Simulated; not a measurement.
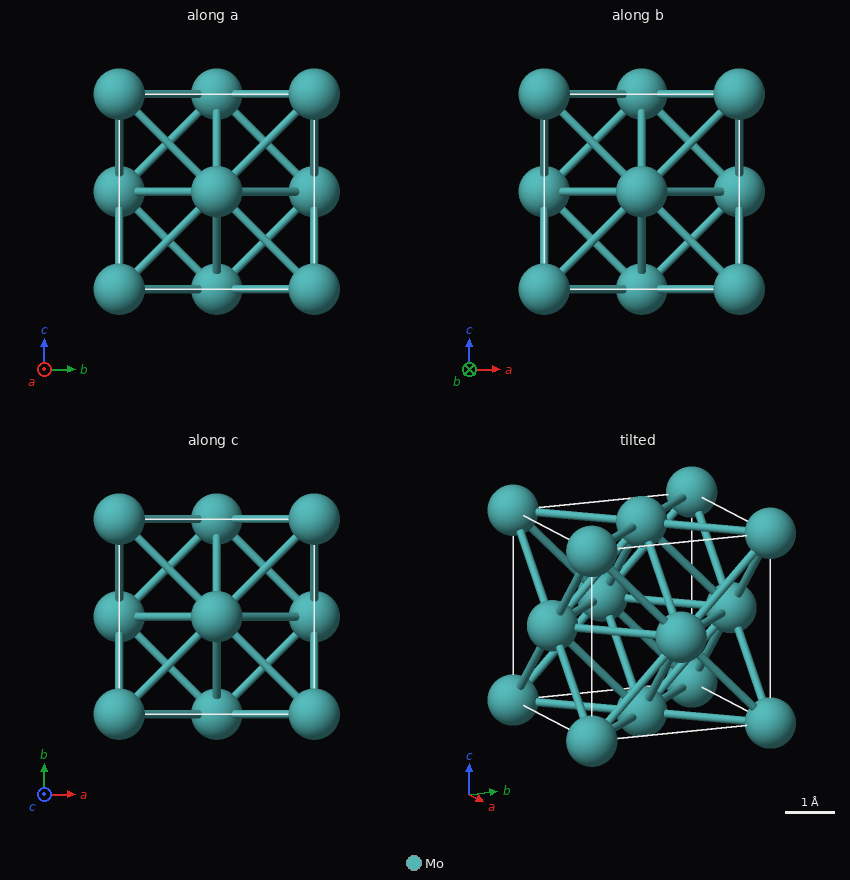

Structure drawing (ball-and-stick), viewed along the a axis, along the b axis, along the c axis and slightly off an axis. One conventional unit cell is framed, with atoms on its boundary repeated.

Lattice parameters: a = 4.0030 Å, b = 4.0030 Å, c = 4.0030 Å, α = 90.000°, β = 90.000°, γ = 90.000°.

Set out the cell and atoms as a CIF with its space group and independent sites.

```cif
data_structure
_symmetry_space_group_name_H-M 'F m -3 m'
_symmetry_Int_Tables_number 225
_cell_length_a 4.0030
_cell_length_b 4.0030
_cell_length_c 4.0030
_cell_angle_alpha 90.000
_cell_angle_beta 90.000
_cell_angle_gamma 90.000
_cell_volume 64.15
loop_
_atom_site_label
_atom_site_type_symbol
_atom_site_symmetry_multiplicity
_atom_site_Wyckoff_symbol
_atom_site_fract_x
_atom_site_fract_y
_atom_site_fract_z
_atom_site_occupancy
Mo1 Mo 4 a 0.0000 0.0000 0.0000 1
```

It derives from a structure type filled with this element by a generator (whether the element takes this form wasn't checked). Earlier steps of the study may have refined or changed the cell and positions. A calculation with the program used it as input.

Time and hardware: the run behind this took 2.5 s of wall time on 4 threads of Arm Neoverse V2, with a peak memory of 0.67 GiB. Command: `dft run input.yaml --threads 4 --pin off --max-ram 8192MiB --backend cpu --events-out ev --progress --plain --runs-dir out`. The host was shared, so the time is rough. The program was a development build.
